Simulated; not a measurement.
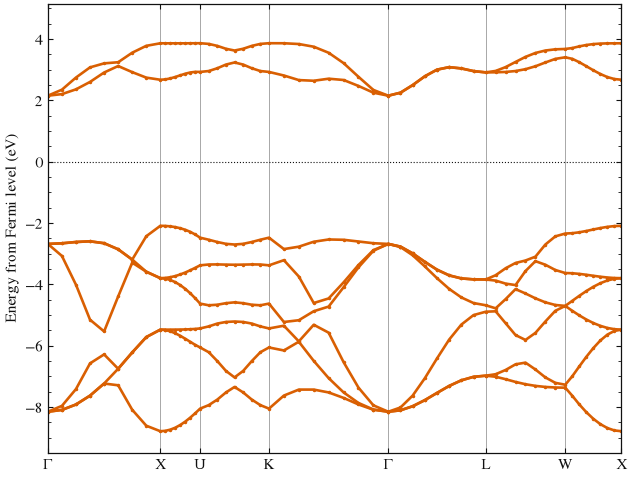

Describe the figure.

Band structure of ZrO2, space group Fm-3m (No. 225), 3 atoms in the cell. Computed with an electronic-structure code: DFT with r2SCAN, PAW plane waves, no spin polarisation, 9×9×9 k mesh, 500 eV cutoff, Methfessel-Paxton smearing of 0.016 eV. Energies are counted from the Fermi level. The path runs straight from each named point to the next.

The bands leave a gap. The gap along this path is 4.24 eV and indirect, from the valence-band top at X to the conduction-band bottom at Γ; the smallest direct gap is 4.76 eV, at X. The top valence level at X is a single band, not degenerate (spin aside). The top valence band spans 1.8 eV and the lowest conduction band 1.3 eV. The direct gaps are 5.41 eV at U, 4.83 eV at Γ and 4.76 eV at X.

The structure was built from a prototype or by substitution, so it need not be a known phase. The cell is at 39 GPa in this functional.

Cost: the run behind this (3 atoms in its input) took 15 s on one thread (processor not recorded). The program was a development build.
